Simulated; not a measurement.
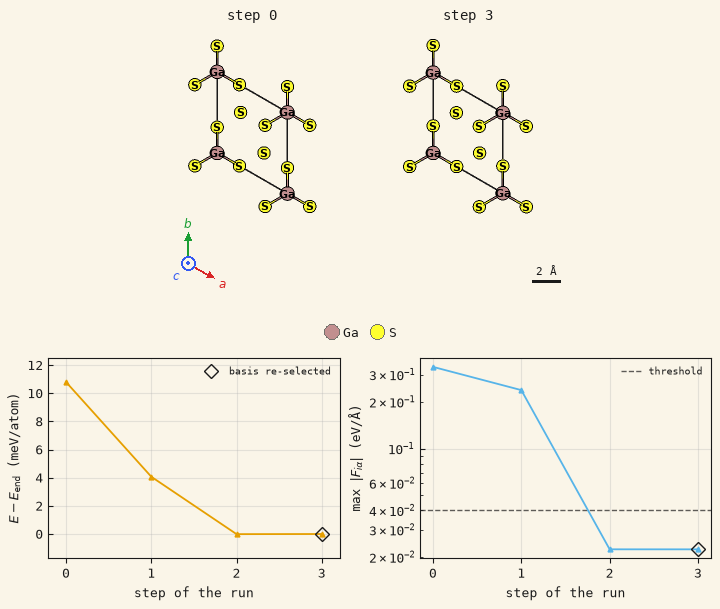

First and last geometry of a relaxation of solid GaS5 (a generated structure, set up in P-62m) (coarse preliminary run), with the history of the run. The picture is a ball-and-stick view of the cell of the calculation, seen along the c axis.

These are results of an electronic-structure code, DFT PBE, scalar-relativistic, plane waves, PAW, not measurements. Set-up: plane-wave cutoff 420 eV; k-point mesh 3 × 3 × 6; occupations gaussian; smearing width 0.1 eV; no spin polarisation; cell and atoms relaxed; force threshold 0.04 eV/Å; at most 70 steps.

Read the history and describe the run.

It converged. After 2 accepted moves (3 points after the start) the energy has fallen by 10.8 meV per atom. Largest force component: 0.34 eV/Å at the start, 0.022 eV/Å at the end. The pressure goes from −0.33 to −0.26 GPa. At 1 point the geometry stayed and the basis and grid were re-selected for the new cell (energy shift of less than 0.05 meV per atom at most each time). The largest moves relative to the cell, 0.12 Å, are those of S atoms. Ga stays in place. The drawn cell changes as follows: a = b 6.006 → 5.953 Å (−0.9 %), c 3.406 → 3.447 Å (+1.2 %); the volume changes by −0.6 %. Some distances before and after: Ga–S 2.555 → 2.646 Å. Bond angles that change, for instance: Ga–S–Ga 83.6° → 81.3°, S–Ga–S 83.6° → 81.3°. The space group stays P-62m (No. 189). The run took 25 s on 1 thread of Intel(R) Xeon(R) Processor @ 2.50GHz (Skylake/Cascade Lake), with other jobs on the host, peak memory 0.37 GiB.

Limits of the set-up: without a dispersion correction the spacing of layers or molecules that only dispersion holds together is unreliable.
